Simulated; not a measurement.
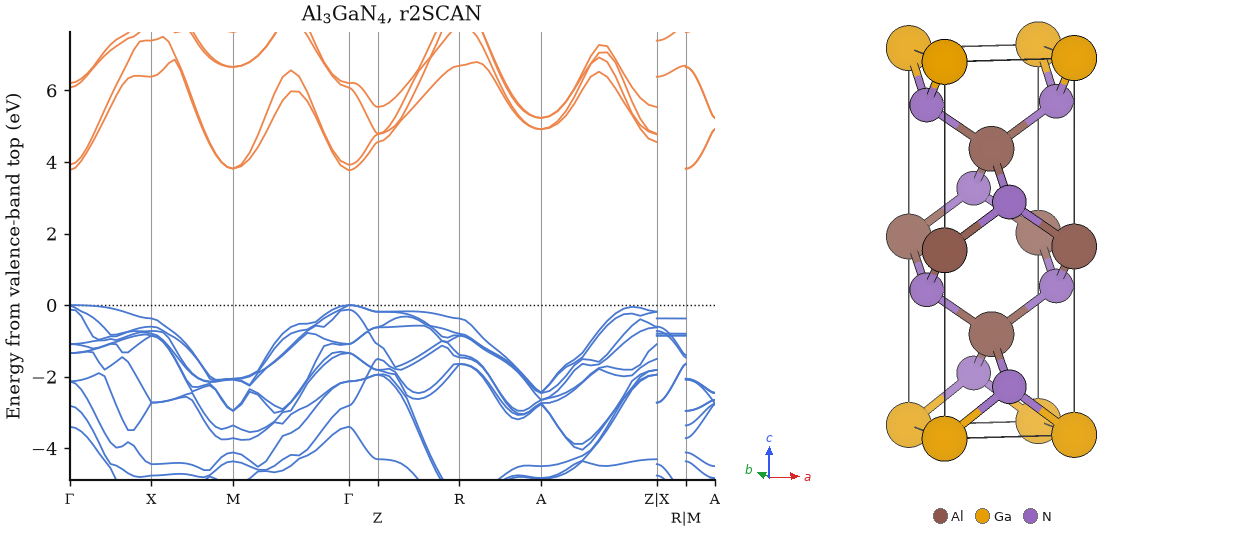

Band structure of Al3GaN4, space group P-4m2, 8 atoms in the cell, beside the structure. Level of theory: DFT r2SCAN, scalar-relativistic, plane waves, PAW, no spin polarisation, 8×8×4 k mesh, 500 eV cutoff, Gaussian smearing of 0.02 eV. Energies are counted from the top of the valence band.

A wide-gap semiconductor or insulator. The gap along this path is 3.77 eV and direct: both edges lie at Γ. Two bands meet at the valence-band top at Γ: it is doubly degenerate (spin aside). The next level lies only 0.13 eV lower. The top valence band spans 2.4 eV and the lowest conduction band 3.1 eV. The direct gaps are 4.74 eV at Z, 7.36 eV at A and 6.75 eV at X.

The structure is an invented one, so it need not be a known or stable phase. The cell is at −5 GPa in this functional.

The r2SCAN single point behind this (8 atoms in its input) needed 31 s of wall time on 4 threads of AMD EPYC 9R45 (Zen 5), with a peak memory of 0.83 GiB. The host was shared, so the time is rough. The program was a development build.
